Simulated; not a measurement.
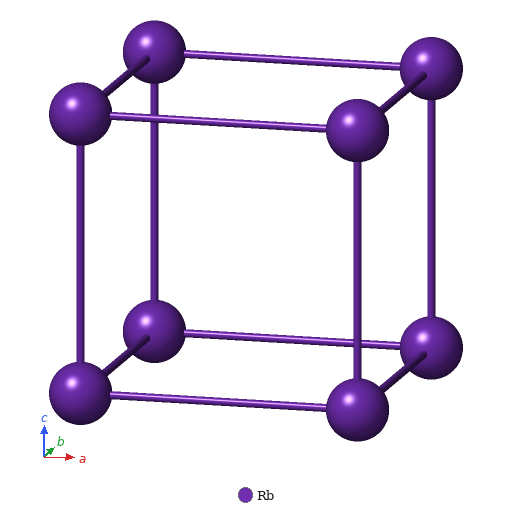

System: Rb, space group Pm-3m (No. 221). The picture shows the cell.

Input file:
```
crystal:
  lattice:
    - [4.6359254967, 0.0, 0.0]
    - [0.0, 4.6359477628, 0.0]
    - [0.0, 0.0, 4.6359781898]
  atoms:
    - { symbol: Rb, position: [0.0, 0.0, 0.0] }
basis:
  ecutwfc: 420
kpoints:
  mp_grid: { grid: [12, 12, 12] }
hamiltonian:
  xc: pbe
scf:
  occupations: { method: fermi_dirac, width: 0.15 }
output:
  eigenvalues: true
phonons:
  method: dfpt
  eigenvectors: true
  qmesh: [2, 2, 2]
  temperatures: { t_max: 1000, t_step: 100 }
  qpath:
    path:
      - [[0.0, 0.0, 0.0], [0.0, 0.49999971, 0.0], [0.49999731, 0.49999971, 0.0], [0.0, 0.0, 0.0], [0.49999731, 0.49999971, 0.50000299], [0.0, 0.49999971, 0.0]]
      - [[0.49999731, 0.49999971, 0.50000299], [0.49999731, 0.49999971, 0.0]]
    npoints: 8
```

Command:
```bash
dft run input.yaml --threads 1 --pin off --max-ram 2560MiB --backend cpu --events-out ev --progress --plain --runs-dir out
```

Method: harmonic phonon frequencies at the irreducible points of a q mesh with atoms at rest in the given cell, q in fractions of the reciprocal cell vectors, no long-range term at q = 0, imaginary frequencies are negative, the first points where there are many; plane waves with PAW datasets. Level: PBE, no spin polarisation.

```
       setting            value
   wave cutoff           420 eV
        k mesh         12×12×12
   occupations      Fermi–Dirac
smearing width          0.15 eV
      pressure            0 GPa
 phonon method  linear response
        q mesh            2×2×2
```

Predict the phonon frequencies at several wave vectors (in fractions of the reciprocal vectors of the given cell).

Imaginary modes appear at (0 0 −0.5), (0 −0.5 0), (0 −0.5 −0.5) and (−0.5 −0.5 0), the softest at 25.8i cm⁻¹, so the structure is dynamically unstable. The highest mode among the wave vectors computed lies at 48.2 cm⁻¹, at (0 −0.5 −0.5).

```csv
at,frequency (cm⁻¹)
(0 0 0),0.0
(0 0 0),0.0
(0 0 0),0.0
(0 0 -0.5),-18.8
(0 0 -0.5),-18.8
(0 0 -0.5),47.0
(0 -0.5 0),-18.8
(0 -0.5 0),-18.8
(0 -0.5 0),47.0
(0 -0.5 -0.5),-25.8
(0 -0.5 -0.5),48.2
(0 -0.5 -0.5),48.2
(-0.5 -0.5 0),-25.8
(-0.5 -0.5 0),48.2
(-0.5 -0.5 0),48.2
(-0.5 -0.5 -0.5),45.3
(-0.5 -0.5 -0.5),45.3
(-0.5 -0.5 -0.5),45.3
```

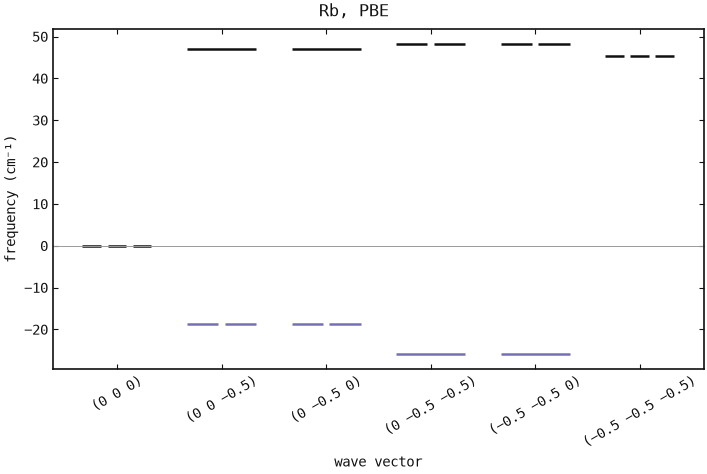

Imaginary frequencies are drawn as negative.

Note: metal sensitive to the k mesh; structure snapped to symmetry; vibrations at or below zero.

Timing: the PBE phonon run behind this took 7.7 min on one thread of Intel Xeon at 2.5 GHz (Skylake/Cascade Lake), with a peak memory of 0.96 GiB. The host was shared, so the time is rough. The program was a development build.
